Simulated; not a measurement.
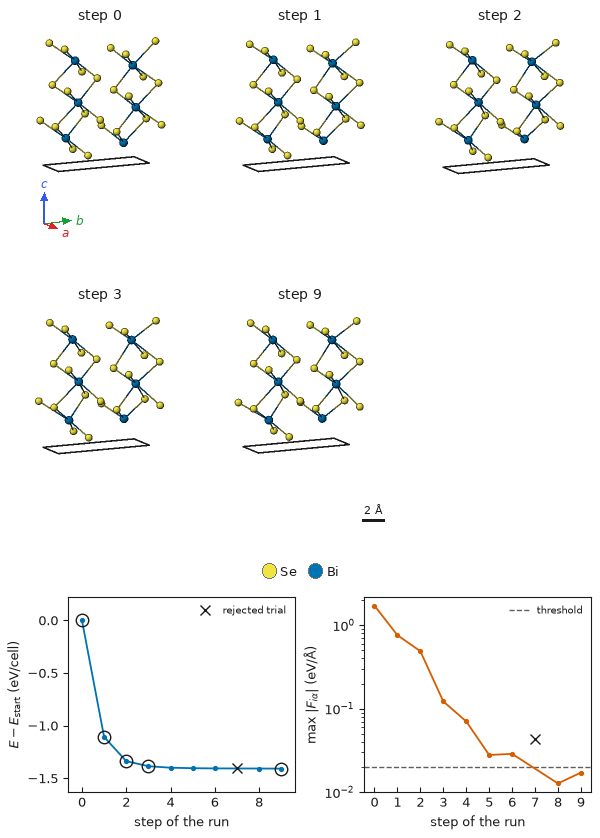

Frames of a relaxation of a slab of composition Bi2Se3 (cut from the R-3m phase), marked on the history of the run. The picture is a ball-and-stick view of the cell of the calculation, outlined in the plane, without the vacuum, seen slightly off an axis.

The slab is the (1 0 1) face of Bi2Se3.

Theory: DFT PBE+D3(BJ), scalar-relativistic, plane waves, PAW.

Input file:
```yaml
crystal:
  lattice:
    - [4.14360985, 0.0, 0.0]
    - [-2.071804925, 9.5679435511, 0.0]
    - [0.0, 0.0, 24.9310651012]
  atoms:
    - { symbol: Se, position: [0.6890012785, 0.378002557, 0.3008295061] }
    - { symbol: Bi, position: [0.408150231, 0.816300462, 0.327992279] }
    - { symbol: Bi, position: [0.1152937045, 0.230587409, 0.3563161731] }
    - { symbol: Se, position: [0.834442657, 0.668885314, 0.3834789461] }
    - { symbol: Se, position: [0.5234439355, 0.046887871, 0.4135574796] }
    - { symbol: Se, position: [0.212445214, 0.424890428, 0.4436360132] }
    - { symbol: Bi, position: [0.9315941665, 0.8631883329, 0.4707987862] }
    - { symbol: Bi, position: [0.63873764, 0.27747528, 0.4991226803] }
    - { symbol: Se, position: [0.3578865925, 0.715773185, 0.5262854532] }
    - { symbol: Se, position: [0.046887871, 0.093775742, 0.5563639868] }
    - { symbol: Se, position: [0.7358891495, 0.471778299, 0.5864425204] }
    - { symbol: Bi, position: [0.455038102, 0.9100762039, 0.6136052933] }
    - { symbol: Bi, position: [0.1621815755, 0.324363151, 0.6419291874] }
    - { symbol: Se, position: [0.881330528, 0.762661056, 0.6690919604] }
    - { symbol: Se, position: [0.5703318065, 0.140663613, 0.6991704939] }
basis:
  ecutwfc: 420
kpoints:
  mp_grid: { grid: [9, 4, 1] }
hamiltonian:
  xc: pbe
  dispersion: d3bj
scf:
  occupations: { method: gaussian, width: 0.05 }
output:
  forces: true
  eigenvalues: true
  write_density: true
  write_potential: true
  elf: true
  volumetric_format: npy
relax:
  adjacent_minimum: "off"
  f_tol: 0.02
  max_steps: 60
efield:
  axis: 3
  dipole_correction: true
  ramp_width: 0.04
```

Run as
```bash
dft run input.yaml --threads 8 --pin off --max-ram 15360MiB --backend cpu --events-out ev --progress --plain --runs-dir out
```

What happens along the run?

The atom that moves furthest relative to the structure's centre is Bi12 (0.41 Å at 11° to the normal (+c side)). Largest moves by element: Bi 0.41 Å, Se 0.32 Å. The cell stays as it was. Some distances before and after: Bi2–Se5 3.069 → 2.664 Å, Se10–Bi12 3.069 → 3.375 Å, Bi3–Se5 3.069 → 3.356 Å, Se10–Bi13 3.069 → 2.810 Å. Bond angles that change, for instance: Se9–Bi12–Se15 174.5° → 158.4°, Se14–Bi12–Se15 91.0° → 100.4°, Se15–Bi13–Se15 84.9° → 93.3°. Over 8 accepted moves (9 points after the start) the energy falls by 1.407 eV per cell of the calculation. Largest force component: 1.7 eV/Å at the start, 0.017 eV/Å at the end. The line search rejected the trial step at point 7 of the run, counted from 0. The run took 8 min on 8 threads of Arm Neoverse V2, with other jobs on the host, peak memory 5.7 GiB. From step 0 to 1: Bi atoms move most (0.19 Å), energy −1.106 eV per cell of the calculation. From step 1 to 2: Se1 moves most (0.19 Å), energy −0.230 eV per cell of the calculation. From step 2 to 3: Se14 moves most (0.14 Å), energy −48.0 meV per cell of the calculation. From step 3 to 9: Bi2 moves most (0.17 Å), energy −23.0 meV per cell of the calculation.

```tsv
step	E − E(0), meV/atom	largest force component, eV/Å	note
0	0.00	1.7148	
1	-73.75	0.7591	
2	-89.08	0.4883	
3	-92.28	0.1223	
4	-93.23	0.0704	
5	-93.54	0.0279	
6	-93.67	0.0288	
7	-93.66	0.0433	rejected
8	-93.75	0.0127	
9	-93.81	0.0172
```
